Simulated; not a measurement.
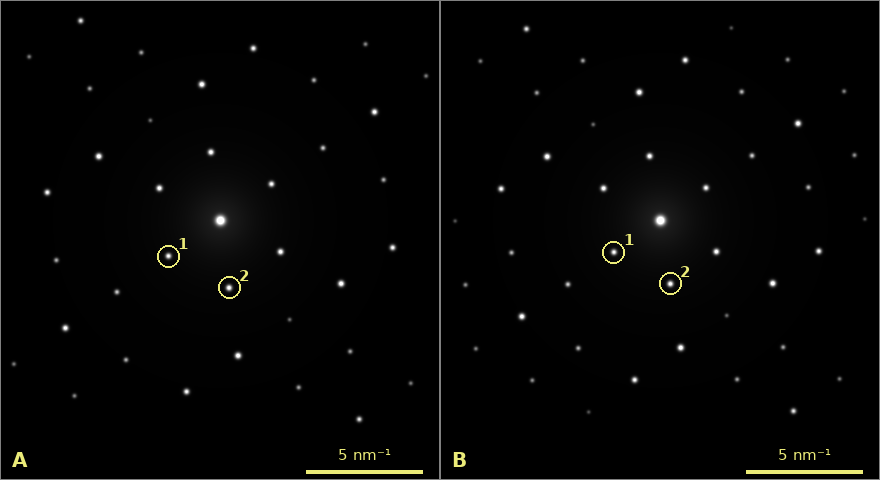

Kinematic electron diffraction patterns (120 kV, B = 0.5 Å², same scale) along [011] of the run's own cell, for the start and the end of one relaxation of BiTe with DFT r2SCAN, scalar-relativistic, plane waves, PAW. k mesh 12×12×8. The start is a generated model structure, and the relaxation ends in the nearest stationary point of its symmetry, not necessarily the ground state. Spot 1 is -1 0 0 and spot 2 is 0 -1 1 in both.

Start structure:

```
Bi Te
1.0
     4.75030    0.00000    0.00000
    -2.37515    4.11388    0.00000
     0.00000    0.00000    7.19728
Bi Te
2 2
Direct
  0.00000 0.00000 0.00000
  0.00000 0.00000 0.50000
  0.33333 0.66667 0.25000
  0.66667 0.33333 0.75000
```

Which pattern belongs to the start structure, and which to the relaxed one?

B is the start: its cell gives d(1) = 4.114 Å, d(2) = 3.572 Å and an angle of 64.3°. A is the relaxed structure, with d(1) = 3.675 Å (-10.7 %), d(2) = 3.376 Å (-5.5 %) and 62.7°.

What did the relaxation do to the structure and the energy?

The volume changed by -5.2 % to 33.32 Å³ an atom; the fractional coordinates hardly changed; the space group stayed P6_3/mmc (No. 194); the free energy fell by 20 meV an atom. Relaxed cell: a = 4.244 Å, b = 4.244 Å, c = 8.546 Å, α = 90.00°, β = 90.00°, γ = 120.00°.

Run time: the r2SCAN cell relaxation behind this (4 atoms in its input) took 6.7 min of wall time on one thread of Arm Neoverse V2, with a peak memory of 0.99 GiB. Command: `dft run input.yaml --threads 1 --pin off --max-ram 3072MiB --backend cpu --events-out ev --progress --plain --runs-dir out`. The host was shared, and the program was a development build.
